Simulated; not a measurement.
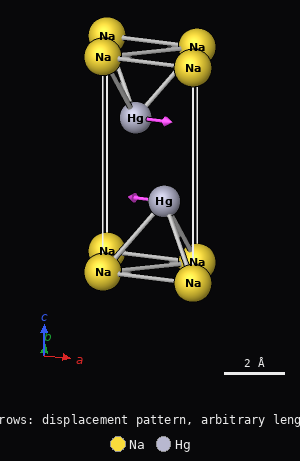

Phonons of a crystal of NaHg2 (a generated structure), space group P-3m1 (No. 164), at the zone centre. The optical levels lie at 24 (×2), 64, 84 (×2), 151 cm⁻¹. One mode is drawn. Displacements are drawn as pink arrows; their common scale and sign are arbitrary. A ball-and-stick model of the cell of the calculation, seen from a free direction.

Theory: DFT PBE, scalar-relativistic, plane waves, PAW. Settings: plane-wave cutoff 420 eV; k-point mesh 18 × 18 × 6; occupations fermi dirac; smearing width 0.15 eV; no spin polarisation.

The frequencies depend somewhat on the k-mesh and the smearing.

To which level does it belong?

Answer. The level at 24 cm⁻¹. This is the E_g mode (doubly degenerate; one member of the set is drawn), the lowest optical level, Raman-active by symmetry. The Na atoms stay at rest; atoms of one kind move against one another, with no net shift of their sublattice.

Run time: the PBE phonon run behind this took 28 min on one thread of Arm Neoverse V2, with a peak memory of 2.2 GiB. Launch command: `dft run input.yaml --threads 1 --pin off --max-ram 3072MiB --backend cpu --events-out ev --progress --plain --runs-dir out`. The host was shared, and the program was a development build.
